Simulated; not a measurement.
System: EuAg, space group Pnma (No. 62), 8 atoms in the cell. Starting structure of the relaxation:

```cif
data_structure
_symmetry_space_group_name_H-M 'P 1'
_symmetry_Int_Tables_number 1
_cell_length_a 7.8597
_cell_length_b 4.8380
_cell_length_c 6.1558
_cell_angle_alpha 90.000
_cell_angle_beta 90.000
_cell_angle_gamma 90.000
_cell_volume 234.07
loop_
_atom_site_label
_atom_site_type_symbol
_atom_site_fract_x
_atom_site_fract_y
_atom_site_fract_z
_atom_site_occupancy
Eu1 Eu 0.82049 0.25000 0.13518 1
Eu2 Eu 0.32049 0.25000 0.36482 1
Eu3 Eu 0.17951 0.75000 0.86482 1
Eu4 Eu 0.67951 0.75000 0.63518 1
Ag1 Ag 0.96291 0.25000 0.63004 1
Ag2 Ag 0.46291 0.25000 0.86996 1
Ag3 Ag 0.03709 0.75000 0.36996 1
Ag4 Ag 0.53709 0.75000 0.13004 1
```

Level of theory: DFT PBE, scalar-relativistic, plane waves, PAW, spin-polarised, 4×6×6 k mesh, Gaussian smearing of 0.05 eV.

How will the Eu f shell be filled?

Counting eigenvalues over 0.6 as filled, Eu has 7 filled f states (f⁷), 7 up and 0 down; the eigenvalues sum to 6.9.

The run may have settled in a state above the lowest, so this need not be the ground state. Spin-orbit coupling is left out, which matters for Eu. Open shells can settle in several states, and this one need not be the lowest.

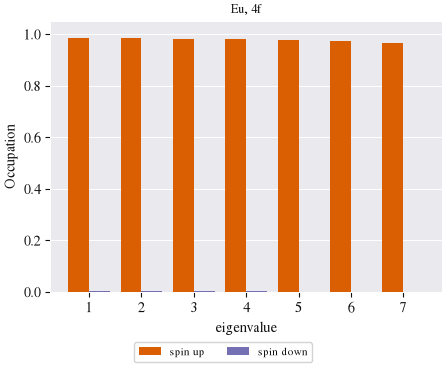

Eigenvalues of the local occupation matrix of the f shell (Löwdin-orthogonalised atomic projectors).

Time and hardware: the PBE cell relaxation behind this (8 atoms in its input) took 2.5 min of wall time on 8 threads of Arm Neoverse V2, with a peak memory of 2.3 GiB. Launch command: `dft run input.yaml --threads 8 --pin off --max-ram 14336MiB --backend cpu --events-out ev --progress --plain --runs-dir out`. The host was shared with other jobs. The program was a development build.
